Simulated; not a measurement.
System: Pd (space group Im-3m).

How it was computed, with an electronic-structure code: plane-wave DFT, scalar-relativistic PAW made under PBE with cores redone for the functional, no dispersion; the given relaxed cell is scaled uniformly, energy at zero smearing counts from the unscaled cell, pressure at the given Fermi-Dirac smearing is positive in compression. All runs: spin-polarised.

```csv
setting,value
wave cutoff,420 eV
smearing width,0.05 eV
```

Settings that differ: PBEsol: k mesh 12×12×12; LDA: k mesh 12×12×12; BLYP: k mesh 16×16×16; V(given) differs: PBEsol 14.65 Å³/atom, LDA 14.24 Å³/atom, BLYP 16.45 Å³/atom.

Describe the result: the pressure against V/V(given), with one curve for each functional. The cases: PBEsol; LDA; BLYP.

The fitted equilibrium volumes, smallest first, are LDA 14.25, PBEsol 14.66, BLYP 16.45 Å³/atom. The fitted bulk moduli, smallest first, are BLYP 132, PBEsol 199, LDA 222 GPa. For PBEsol, the pressure falls from 36.23 GPa at V/V(given) 0.88 to −16.40 GPa at 1.12, and changes sign near 1.00. For LDA, the pressure falls from 40.19 GPa at V/V(given) 0.88 to −18.33 GPa at 1.12, and changes sign near 1.00. For BLYP, the pressure falls from 24.21 GPa at V/V(given) 0.88 to −10.76 GPa at 1.12, and changes sign near 1.00.

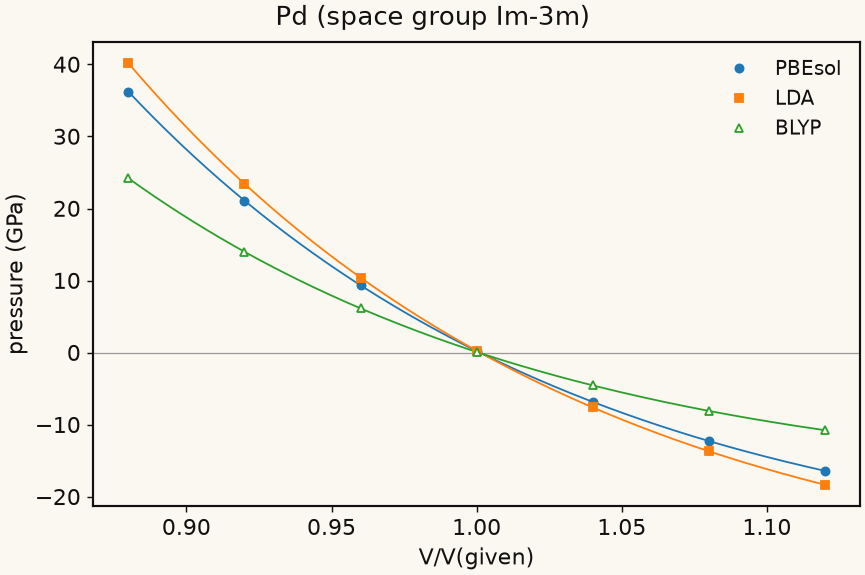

Keep in mind: search for a lower magnetic state is off (PBEsol, LDA).

Timing: 21 timed runs behind this (inputs of 2 atoms) took 2 to 9.6 s of wall time each (median 3.3 s), on 2 threads (processor not recorded). Among them: PBEsol equation of state (7 runs), 2 to 3.4 s each; BLYP equation of state (7 runs), 6.7 to 9.6 s each. The times give a sense of scale, and aren't a controlled comparison. The program was a development build.
